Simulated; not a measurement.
W (R-3m, No. 166): coordinates from a relaxation with DFT r2SCAN, scalar-relativistic, plane waves, PAW; the starting structure was generated, so it need not be a known form of this composition.

Space group R-3m:H (No. 166). a = 2.986 Å, b = 2.986 Å, c = 6.347 Å, α = 90.00°, β = 90.00°, γ = 120.00°
```tsv
atom	site	symmetry	x	y	z
W	3a	-3m	0.0000	0.0000	0.0000
```

What will a projected-potential map along [100] show? Computed as the sum of neutral-atom potentials (tabulated electron scattering factors, B = 0.8 Å²) projected along the beam and smoothed by 0.25 Å; brighter is more positive. The display is stretched by a gamma of 0.7; percentages refer to the linear signal.

The projected structure repeats with a cell of 2.28 × 2.59 Å, 112°. All columns are alike (W). The shortest distance between visible columns is 2.28 Å in projection. Along the beam the structure repeats every 2.99 Å (by the cell; the image doesn't show it).

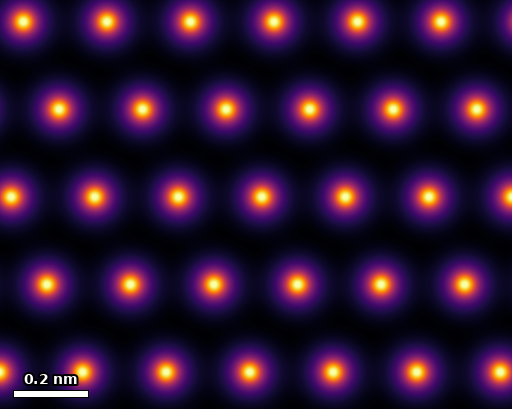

The simulated image.

The r2SCAN cell relaxation behind this took 2.9 min (wall time) on one thread (processor not recorded). The program was a development build.
